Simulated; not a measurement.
Geometry relaxation of I (part 2 of 2)

Continued. System: I (P6/mmm, 1 atom in the cell). Method: DFT, PBE, PAW with the program's default frozen-core files, scalar-relativistic, no spin polarisation; cutoff 420 eV, 12×12×12 k-mesh, Fermi–Dirac smearing of 0.08 eV. Its volume is 0.40 times that of the source entry. It belongs to a series of runs on one base structure; here: shape and atoms relaxed at 0.4 of the volume.

Geometry of the input (Å; fractional positions):
```
3.3506  0.0000  0.0000
-1.6753  2.9017  0.0000
0.0000  0.0000  2.1586
I  0.0000  0.0000  0.0000
```

Log, continued
```
SCF iter   1: F=—  HF=-7510.489815 eV  |F-HF|=—  |Δ(HF+E_count)|=         —  Δρ=6.33e-4  dr2=7.61e-5  ethr=4.21e-7  ⟨swp⟩=2.9  Hψ=14387  notcnv=0
preconditioner: auto → none  [metal: Δε(μ)=0.029 eV  Ē_g=16.089 eV  σ=0.080 eV  W_gap=0.09  n_scr=8 (ndim 8)  ℏωp=21.4 eV  f_vac=0.000  D(μ)=0.69/eV (n_scr^D=8)]
SCF iter   2: F=—  HF=-7510.489789 eV  |F-HF|=—  |Δ(HF+E_count)|=   2.61e-5  Δρ=2.01e-4  dr2=4.74e-6  ethr=4.21e-7  ⟨swp⟩=2.1  Hψ=2061  notcnv=0
SCF iter   3: F=—  HF=-7510.489788 eV  |F-HF|=—  |Δ(HF+E_count)|=   8.79e-7  Δρ=4.57e-5  dr2=1.84e-7  ethr=2.79e-8  ⟨swp⟩=2.1  Hψ=2325  notcnv=0
SCF iter   4: F=-7510.489788 eV  HF=-7510.489788 eV  |F-HF|=1.34e-9  |Δ(HF+E_count)|=   3.65e-8  Δρ=2.94e-6  dr2=1.59e-9  ethr=5.88e-10  ⟨swp⟩=7.4  Hψ=8346  notcnv=0
SCF 11 converged in 4 iterations: F = -7510.489788 eV  dr2 = 1.59e-9
relax step  11: F+E_penalty+E_count = -7510.48978772 eV  Δ(F+E_penalty+E_count) = -4.089e-3 eV  max|allowed force component| = 0.000e0 eV/Å  Δτ_max = 0.0000 Å  P = +68.087 GPa  Ω = 20.987 Å³  energy of the carried Pulay correction = -6.631e-7 eV  fix = [volume]  reactions: volume +68.087 GPa  (4 SCF iters, accepted)
iter 1 solved again at ethr=1.13e-6 eV; its pass at ethr=3.10e-3 eV (dr2=1.91e-4 eV) is discarded
SCF iter   1: F=—  HF=-7510.491892 eV  |F-HF|=—  |Δ(HF+E_count)|=         —  Δρ=8.50e-4  dr2=1.34e-4  ethr=1.13e-6  ⟨swp⟩=2.3  Hψ=13864  notcnv=0
preconditioner: auto → none  [metal: Δε(μ)=0.004 eV  Ē_g=16.092 eV  σ=0.080 eV  W_gap=0.01  n_scr=8 (ndim 8)  ℏωp=21.4 eV  f_vac=0.000  D(μ)=0.73/eV (n_scr^D=8)]
SCF iter   2: F=—  HF=-7510.491842 eV  |F-HF|=—  |Δ(HF+E_count)|=   4.99e-5  Δρ=2.67e-4  dr2=7.80e-6  ethr=7.89e-7  ⟨swp⟩=2.1  Hψ=2020  notcnv=0
SCF iter   3: F=—  HF=-7510.491841 eV  |F-HF|=—  |Δ(HF+E_count)|=   1.05e-6  Δρ=6.33e-5  dr2=3.52e-7  ethr=4.59e-8  ⟨swp⟩=2.2  Hψ=2171  notcnv=0
SCF iter   4: F=-7510.491841 eV  HF=-7510.491841 eV  |F-HF|=1.48e-10  |Δ(HF+E_count)|=   2.39e-8  Δρ=2.33e-6  dr2=6.85e-10  ethr=5.88e-10  ⟨swp⟩=7.6  Hψ=8547  notcnv=0
SCF 12 converged in 4 iterations: F = -7510.491841 eV  dr2 = 6.85e-10
relax step  12: F+E_penalty+E_count = -7510.49184108 eV  Δ(F+E_penalty+E_count) = -2.053e-3 eV  max|allowed force component| = 0.000e0 eV/Å  Δτ_max = 0.0000 Å  P = +67.824 GPa  Ω = 20.987 Å³  energy of the carried Pulay correction = -1.232e-6 eV  fix = [volume]  reactions: volume +67.824 GPa  (4 SCF iters, accepted)
iter 1 solved again at ethr=1.06e-5 eV; its pass at ethr=3.10e-3 eV (dr2=1.80e-3 eV) is discarded
SCF iter   1: F=—  HF=-7510.479433 eV  |F-HF|=—  |Δ(HF+E_count)|=         —  Δρ=2.96e-3  dr2=1.60e-3  ethr=1.06e-5  ⟨swp⟩=2.0  Hψ=15140  notcnv=0
preconditioner: auto → none  [metal: Δε(μ)=0.162 eV  Ē_g=16.099 eV  σ=0.080 eV  W_gap=0.42  n_scr=8 (ndim 8)  ℏωp=21.4 eV  f_vac=0.000  D(μ)=0.43/eV (n_scr^D=0)]
SCF iter   2: F=—  HF=-7510.478822 eV  |F-HF|=—  |Δ(HF+E_count)|=   6.11e-4  Δρ=1.03e-3  dr2=1.19e-4  ethr=9.39e-6  ⟨swp⟩=2.1  Hψ=2062  notcnv=0
SCF iter   3: F=—  HF=-7510.478797 eV  |F-HF|=—  |Δ(HF+E_count)|=   2.50e-5  Δρ=2.18e-4  dr2=4.37e-6  ethr=7.00e-7  ⟨swp⟩=2.3  Hψ=2276  notcnv=0
SCF iter   4: F=—  HF=-7510.478797 eV  |F-HF|=—  |Δ(HF+E_count)|=   3.84e-7  Δρ=1.72e-5  dr2=5.24e-8  ethr=5.88e-10  ⟨swp⟩=6.5  Hψ=9532  notcnv=0
SCF iter   5: F=-7510.478797 eV  HF=-7510.478797 eV  |F-HF|=3.86e-10  |Δ(HF+E_count)|=   1.80e-8  Δρ=4.16e-6  dr2=1.39e-9  ethr=3.08e-10  ⟨swp⟩=5.2  Hψ=8532  notcnv=0
SCF 13 converged in 5 iterations: F = -7510.478797 eV  dr2 = 1.39e-9
relax step  13: F+E_penalty+E_count = -7510.47879706 eV  Δ(F+E_penalty+E_count) = +1.304e-2 eV  max|allowed force component| = 0.000e0 eV/Å  Δτ_max = 0.0000 Å  P = +67.408 GPa  Ω = 20.987 Å³  energy of the carried Pulay correction = -4.273e-6 eV  fix = [volume]  (5 SCF iters, rejected (line search))
iter 1 solved again at ethr=6.14e-6 eV; its pass at ethr=3.10e-3 eV (dr2=1.04e-3 eV) is discarded
SCF iter   1: F=—  HF=-7510.493683 eV  |F-HF|=—  |Δ(HF+E_count)|=         —  Δρ=2.32e-3  dr2=9.29e-4  ethr=6.14e-6  ⟨swp⟩=2.0  Hψ=14917  notcnv=0
preconditioner: auto → none  [metal: Δε(μ)=0.027 eV  Ē_g=16.085 eV  σ=0.080 eV  W_gap=0.08  n_scr=8 (ndim 8)  ℏωp=21.4 eV  f_vac=0.000  D(μ)=0.65/eV (n_scr^D=2)]
SCF iter   2: F=—  HF=-7510.493342 eV  |F-HF|=—  |Δ(HF+E_count)|=   3.41e-4  Δρ=7.95e-4  dr2=6.58e-5  ethr=5.46e-6  ⟨swp⟩=1.9  Hψ=2025  notcnv=0
SCF iter   3: F=—  HF=-7510.493333 eV  |F-HF|=—  |Δ(HF+E_count)|=   8.91e-6  Δρ=1.81e-4  dr2=3.01e-6  ethr=3.87e-7  ⟨swp⟩=2.1  Hψ=2294  notcnv=0
SCF iter   4: F=—  HF=-7510.493334 eV  |F-HF|=—  |Δ(HF+E_count)|=   6.00e-7  Δρ=1.33e-5  dr2=4.04e-8  ethr=1.77e-8  ⟨swp⟩=2.2  Hψ=2620  notcnv=0
SCF iter   5: F=—  HF=-7510.493334 eV  |F-HF|=—  |Δ(HF+E_count)|=   6.10e-8  Δρ=1.26e-6  dr2=1.37e-10  ethr=1.32e-11  ⟨swp⟩=7.2  Hψ=7726  notcnv=0
SCF iter   6: F=-7510.493334 eV  HF=-7510.493334 eV  |F-HF|=5.46e-12  |Δ(HF+E_count)|=  6.09e-11  Δρ=1.85e-7  dr2=9.07e-12  ethr=1.00e-12  ⟨swp⟩=4.0  Hψ=7234  notcnv=0
SCF 14 converged in 6 iterations: F = -7510.493334 eV  dr2 = 9.07e-12
relax step  14: F+E_penalty+E_count = -7510.49333398 eV  Δ(F+E_penalty+E_count) = -1.493e-3 eV  max|allowed force component| = 0.000e0 eV/Å  Δτ_max = 0.0000 Å  P = +67.579 GPa  Ω = 20.987 Å³  energy of the carried Pulay correction = -1.848e-6 eV  fix = [volume]  reactions: volume +67.579 GPa  (6 SCF iters, accepted)
iter 1 solved again at ethr=8.31e-8 eV; its pass at ethr=3.10e-3 eV (dr2=1.41e-5 eV) is discarded
SCF iter   1: F=—  HF=-7510.492956 eV  |F-HF|=—  |Δ(HF+E_count)|=         —  Δρ=5.80e-4  dr2=1.48e-6  ethr=8.31e-8  ⟨swp⟩=3.0  Hψ=15064  notcnv=0
preconditioner: auto → none  [metal: Δε(μ)=0.015 eV  Ē_g=16.088 eV  σ=0.080 eV  W_gap=0.05  n_scr=8 (ndim 8)  ℏωp=21.4 eV  f_vac=0.000  D(μ)=0.64/eV (n_scr^D=2)]
SCF iter   2: F=—  HF=-7510.493236 eV  |F-HF|=—  |Δ(HF+E_count)|=   2.80e-4  Δρ=2.90e-4  dr2=3.70e-7  ethr=8.73e-9  ⟨swp⟩=1.2  Hψ=1765  notcnv=0
SCF iter   3: F=—  HF=-7510.493328 eV  |F-HF|=—  |Δ(HF+E_count)|=   9.26e-5  Δρ=4.43e-6  dr2=3.03e-9  ethr=2.18e-9  ⟨swp⟩=1.3  Hψ=1771  notcnv=0
SCF iter   4: F=-7510.493328 eV  HF=-7510.493328 eV  |F-HF|=3.27e-11  |Δ(HF+E_count)|=   8.84e-9  Δρ=5.88e-7  dr2=5.88e-11  ethr=1.32e-11  ⟨swp⟩=8.5  Hψ=10443  notcnv=0
SCF 15 converged in 4 iterations: F = -7510.493328 eV  dr2 = 5.88e-11
relax step  15: F+E_penalty+E_count = -7510.49332844 eV  Δ(F+E_penalty+E_count) = +5.536e-6 eV  max|allowed force component| = 0.000e0 eV/Å  Δτ_max = 0.0000 Å  P = +67.579 GPa  Ω = 20.987 Å³  fix = [volume]  reactions: volume +67.579 GPa  stress off target by 4.51e-1 GPa on what of the cell is left free  SCF on the basis re-selected at this cell (its energy is not comparable with the rows above)  (4 SCF iters)
```

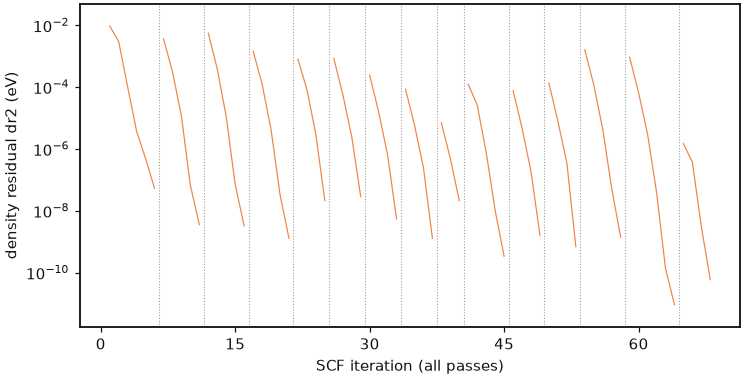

Convergence of the self-consistent field: density residual dr2 against the SCF iteration. The dotted lines part the SCF passes of the relaxation: geometry steps, rejected trials and re-solves on a re-selected basis. The 15 passes take 3 to 6 iterations each, 68 in all.

```
basis re-selected at this cell: Δ(F+E_penalty+E_count) = +5.536e-6 eV, ΔP = +0.000 GPa vs the last step (what re-selecting the basis moved, of the pressure what is left beyond the Pulay correction that the steps carried, after the strain that the cell walked since its last selection, with what the two solves' SCF thresholds leave and, on support functions, any second-order correction that the steps lacked; it is no measure of the basis error at this ecutwfc). This SCF's stress stands 4.51e-1 GPa from its target on what of the cell is left free (relax.cell.stress_tol is 7.50e-1 GPa) and its largest allowed force component is 0.00e0 eV/Å (relax.f_tol is 5.00e-3 eV/Å): within both
SCF converged after 4 iterations
Free energy (F): -7510.493328 eV
Harris-Foulkes:  -7510.493328 eV  (|F-HF|=3.27e-11)
Internal energy: -7510.480433 eV  (E = F + TS)
E sigma→0 (E₀):  -7510.486881 eV
Entropy (-TS):   -0.012896 eV (-12.896 meV/atom)
Fermi energy:    18.281272 eV
--- Per-component energies (eV) ---
  E_band       = -212.567227
  E_kinetic    = 199.653832
  E_local      = -1253.729504  (includes V_loc(G=0)·N_el)
  E_nonlocal   = -92.036691
  E_hartree    = 740.032679
  E_xc         = -132.948607
  E_vxc        = -135.108935  (∫ρ·V_xc dr)
  E_paw        = -4813.537565  (= ΣΔE_a)
  E_vpaw       = -411.411052  (= ΣTr[D̂ρ^β])
  E_aug_tail   = -0.000007  (compensation charges beyond the density's cutoff)
  E_ewald      = -2157.914569
  E_smearing   = -0.012896  (= −TS)
  E_closure    = 0.000000  (closes the sum)
  Σ components = -7510.493328   (vs F -7510.493328, Δ=0.00e0)
--- Forces (eV/Å), atoms counted from 1 ---
  atom   1  I      0.00000000    -0.00000000     0.00000000
  max |Σ_I F_I| component: 4.93e-32 eV/Å
--- Stress (GPa, compression-positive) ---
       67.353999       0.000000      -0.000000
        0.000000      67.353999      -0.000000
       -0.000000      -0.000000      68.030421
  P = ⅓ Tr σ = 67.5795 GPa (675.795 kbar)
--- Band table (eV; the first three rows and the last of 133) ---
  k-point 0: bands = ["-28.7274", "-28.5471", "-28.5471", "-28.5379", "-28.5379", "-0.9694", "18.3910", "19.5116", "19.5116", "23.3060", "27.3268", "27.3628", "27.3628"]
  k-point 1: bands = ["-28.7170", "-28.5499", "-28.5499", "-28.5376", "-28.5376", "-0.8440", "16.9466", "19.6360", "19.6360", "24.6063", "27.4617", "27.4617", "27.7315"]
  k-point 2: bands = ["-28.6884", "-28.5574", "-28.5574", "-28.5368", "-28.5368", "-0.4729", "14.4611", "19.9949", "19.9949", "26.0724", "27.7571", "27.7571", "28.0229"]
  k-point 132: bands = ["-28.6116", "-28.6116", "-28.5230", "-28.4927", "-28.4927", "6.9025", "11.0927", "12.3817", "12.3817", "19.7428", "19.7428", "34.8125", "34.8125"]
--- Relaxed structure (13 steps of the walk, 12 accepted, 2 SCFs on fresh bases) ---
  F+E_penalty+E_count = -7510.49332844 eV   max|allowed force component| = 0.000e0 eV/Å   (the final SCF, on the basis selected at the relaxed cell)
  cell:  # Å, volume = 20.9866 Å³
    - [2.957539493742137, 2.5481004537276216e-11, -1.407579993708677e-32]
    - [-1.4787697468931358, 2.561304334263718, -1.0014593559325561e-32]
    - [-9.068020825361199e-33, -1.268518148700112e-32, 2.7704549592564556]
  atoms:
    - { symbol: I, position: [0.0, 0.0, 0.0] }
```

File rho_z.tsv
```
# z_ang	rho[e/angstrom^3]
# format = dft-planar-average/11
# lattice	2.957539494	0.000000000	-0.000000000
# lattice	-1.478769747	2.561304334	-0.000000000
# lattice	-0.000000000	-0.000000000	2.770454959
# sites	1
# site	53	0.000000000	0.000000000	0.000000000
0.000000	2.164723e0
0.138523	2.016759e0
0.277045	1.622886e0
0.415568	1.126041e0
0.554091	7.077904e-1
0.692614	4.669406e-1
0.831136	3.468463e-1
0.969659	2.654067e-1
1.108182	2.081775e-1
1.246705	1.750502e-1
1.385227	1.642695e-1
1.523750	1.750502e-1
1.662273	2.081775e-1
1.800796	2.654067e-1
1.939318	3.468463e-1
2.077841	4.669406e-1
2.216364	7.077904e-1
2.354887	1.126041e0
2.493409	1.622886e0
2.631932	2.016759e0
```

Trajectory as extended XYZ (Å, eV, eV/Å), 15 frames, from step=1 to step=15
```
1
Lattice="3.3506 0.0000 0.0000 -1.6753 2.9017 0.0000 0.0000 0.0000 2.1586" Properties=species:S:1:pos:R:3:forces:R:3 step=1 energy=-7506.72832 pressure_GPa=144.87
I     0.0000    0.0000    0.0000    0.0000   0.0000   0.0000
1
Lattice="3.2709 0.0000 0.0000 -1.6355 2.8327 0.0000 0.0000 0.0000 2.2650" Properties=species:S:1:pos:R:3:forces:R:3 step=2 energy=-7508.50554 pressure_GPa=115.12
I     0.0000    0.0000    0.0000    0.0000   0.0000   0.0000
1
Lattice="3.1950 0.0000 0.0000 -1.5975 2.7669 0.0000 0.0000 0.0000 2.3740" Properties=species:S:1:pos:R:3:forces:R:3 step=3 energy=-7509.56957 pressure_GPa=92.94
I     0.0000    0.0000    0.0000    0.0000   0.0000   0.0000
1
Lattice="3.1226 0.0000 0.0000 -1.5613 2.7043 0.0000 0.0000 0.0000 2.4852" Properties=species:S:1:pos:R:3:forces:R:3 step=4 energy=-7510.14883 pressure_GPa=79.08
I     0.0000    0.0000    0.0000    0.0000   0.0000   0.0000
1
Lattice="3.0520 0.0000 0.0000 -1.5260 2.6431 0.0000 0.0000 0.0000 2.6016" Properties=species:S:1:pos:R:3:forces:R:3 step=5 energy=-7510.40722 pressure_GPa=70.78
I     0.0000    0.0000    0.0000    0.0000   0.0000   0.0000
1
Lattice="3.0113 0.0000 0.0000 -1.5056 2.6078 0.0000 0.0000 0.0000 2.6725" Properties=species:S:1:pos:R:3:forces:R:3 step=6 energy=-7510.45201 pressure_GPa=67.85
I     0.0000    0.0000    0.0000    0.0000   0.0000   0.0000
1
Lattice="2.9970 0.0000 0.0000 -1.4985 2.5955 0.0000 0.0000 0.0000 2.6980" Properties=species:S:1:pos:R:3:forces:R:3 step=7 energy=-7510.45668 pressure_GPa=66.94
I     0.0000    0.0000    0.0000    0.0000   0.0000   0.0000
1
Lattice="2.9857 0.0000 0.0000 -1.4928 2.5857 0.0000 0.0000 0.0000 2.7184" Properties=species:S:1:pos:R:3:forces:R:3 step=8 energy=-7510.45744 pressure_GPa=66.17
I     0.0000    0.0000    0.0000    0.0000   0.0000   0.0000
1
Lattice="2.9896 0.0000 0.0000 -1.4948 2.5890 0.0000 0.0000 0.0000 2.7114" Properties=species:S:1:pos:R:3:forces:R:3 step=9 energy=-7510.45761 pressure_GPa=66.43
I     0.0000    0.0000    0.0000    0.0000   0.0000   0.0000
1
Lattice="2.9896 0.0000 0.0000 -1.4948 2.5890 0.0000 0.0000 0.0000 2.7114" Properties=species:S:1:pos:R:3:forces:R:3 step=10 energy=-7510.48570 pressure_GPa=68.45
I     0.0000    0.0000    0.0000    0.0000   0.0000   0.0000
1
Lattice="2.9779 0.0000 0.0000 -1.4890 2.5790 0.0000 0.0000 0.0000 2.7326" Properties=species:S:1:pos:R:3:forces:R:3 step=11 energy=-7510.48979 pressure_GPa=68.09
I     0.0000    0.0000    0.0000    0.0000   0.0000   0.0000
1
Lattice="2.9681 0.0000 0.0000 -1.4840 2.5704 0.0000 0.0000 0.0000 2.7508" Properties=species:S:1:pos:R:3:forces:R:3 step=12 energy=-7510.49184 pressure_GPa=67.82
I     0.0000    0.0000    0.0000    0.0000   0.0000   0.0000
1
Lattice="2.9171 0.0000 0.0000 -1.4585 2.5263 0.0000 0.0000 0.0000 2.8478" Properties=species:S:1:pos:R:3:forces:R:3 step=13 energy=-7510.47880 pressure_GPa=67.41 accepted=F
I     0.0000    0.0000    0.0000    0.0000   0.0000   0.0000
1
Lattice="2.9575 0.0000 0.0000 -1.4788 2.5613 0.0000 0.0000 0.0000 2.7705" Properties=species:S:1:pos:R:3:forces:R:3 step=14 energy=-7510.49333 pressure_GPa=67.58
I     0.0000    0.0000    0.0000    0.0000   0.0000   0.0000
1
Lattice="2.9575 0.0000 0.0000 -1.4788 2.5613 0.0000 0.0000 0.0000 2.7705" Properties=species:S:1:pos:R:3:forces:R:3 step=15 energy=-7510.49333 pressure_GPa=67.58
I     0.0000    0.0000    0.0000    0.0000   0.0000   0.0000
```

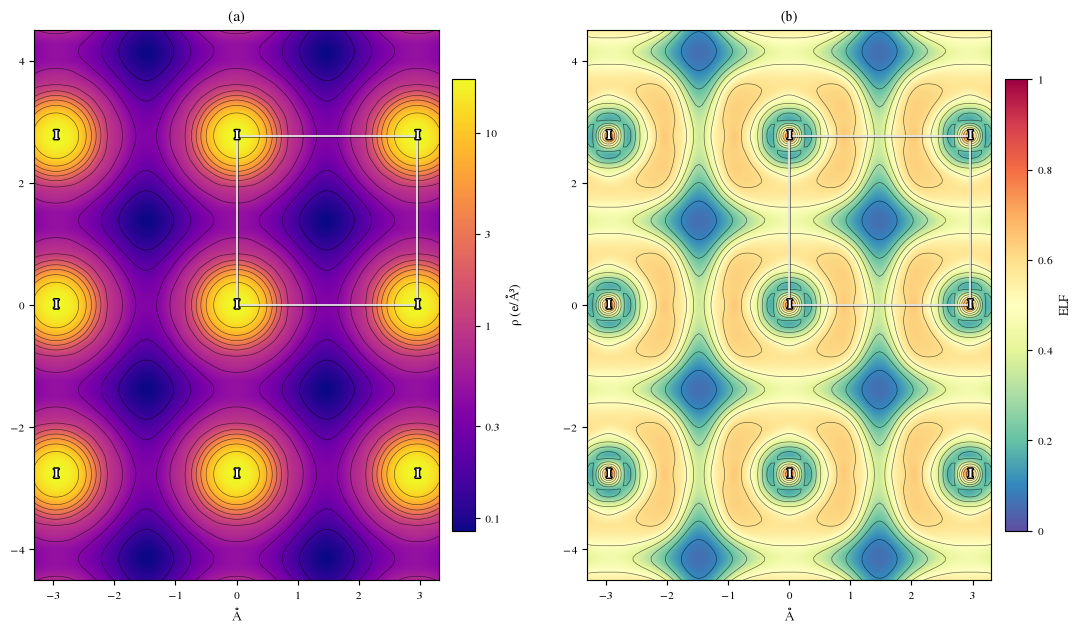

(a) valence pseudo-density; (b) ELF on the (100) plane of the conventional cell. I–I (2.77 Å): ρ at the midpoint is about 0.46 e/Å³; the ELF is about 0.45 at the midpoint. I–I (2.96 Å): ρ is about 0.35 e/Å³ halfway; the ELF peaks at about 0.65 between the atoms. Away from the nuclei the density in this plane falls to 0.09 e/Å³ at its lowest. The plotted fields are those of the smooth pseudo-waves, so they aren't physical inside the PAW spheres.

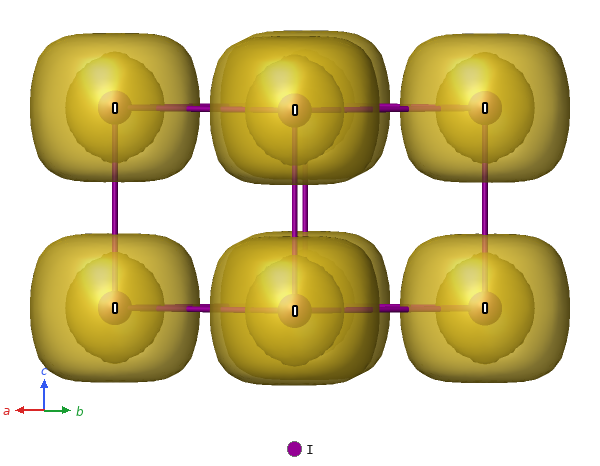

Isosurface of the electron localisation function at 0.55 (yellow), seen at an oblique angle. Only the valence region is drawn (cores and ρ < 0.01 e/Å³ removed). Sticks mark near contacts. The outline is the cell set on symmetry axes. Values along some short contacts: I–I (2.77 Å): the ELF is about 0.45 at the midpoint. I–I (2.96 Å): the ELF peaks at about 0.65 between the atoms.

Key numbers

```tsv
quantity	value
outcome	converged
space group (tolerance 0.01 Å)	P6/mmm (191)
electrons treated	17
free energy	−7510.4933 eV
Fermi energy	18.281 eV
pressure	67.58 GPa
final volume	20.99 Å³
largest force (length of the vector) at the end	under 0.001 eV/Å
final cell	a = 2.958 Å, b = 2.958 Å, c = 2.770 Å, α = 90.00°, β = 90.00°, γ = 120.00°
wall time	31 s
peak memory	0.32 GiB
```

Notes

The cell holds an odd number of electrons but the run has no spin polarisation. The cell is under a pressure of 68 GPa at this level, so it is not at its volume of zero pressure.

Hardware used: one thread of Arm Neoverse V1. The host was shared with other jobs. The program was a development build.
